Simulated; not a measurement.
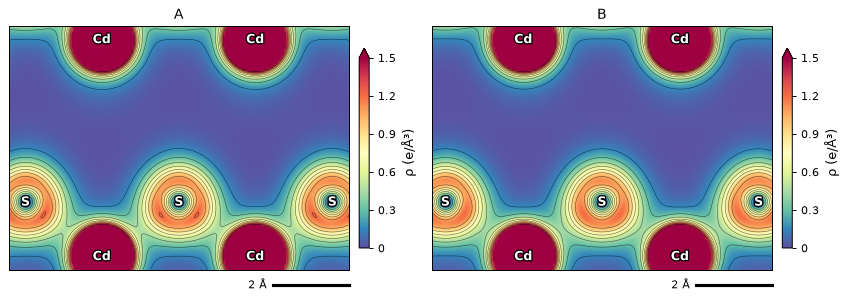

CdS. The valence charge density (pseudo) of two cells that differ in size and shape, on the (11̄0) plane of each (indices in the axes of the calculation cell), at one length scale and on one colour scale: B has 24.3 Å³ an atom and A 23.3.

These are results of DFT, PBE, plane-wave PAW, default files, scalar-relativistic, frozen cores, not measurements.

Core electrons are frozen (PAW), and the valence fields are smoothed inside the atomic spheres.

The larger cell:

```
Cd S
1.0
     0.00000    2.91650    2.85817
     2.91650    0.00000    2.85817
     2.91650    2.91650    0.00000
Cd S
1 1
Direct
  0.00000 0.00000 0.00000
  0.25000 0.25000 0.25000
```

The smaller cell: a = 4.040 Å, b = 4.040 Å, c = 4.040 Å, α = 60.00°, β = 60.00°, γ = 60.00°.

Question: What does the compression do to the bonding and the properties?

Answer: From the larger cell to the smaller, the shortest Cd–S contact goes from 2.51 to 2.47 Å, and the density at its midpoint from 0.43 to 0.46 e/Å³; the pressure goes from 4.2 to 8 GPa; the Kohn–Sham gap goes from 1.1 eV to 1.3 eV.

Time and hardware: of two timed runs behind this (inputs of 2 atoms), the shorter needed 21 s of wall time and the longer 38 s, on one thread of Intel Xeon at 2.5 GHz (Skylake/Cascade Lake). The hosts were shared, so the times are rough. The program was a development build.
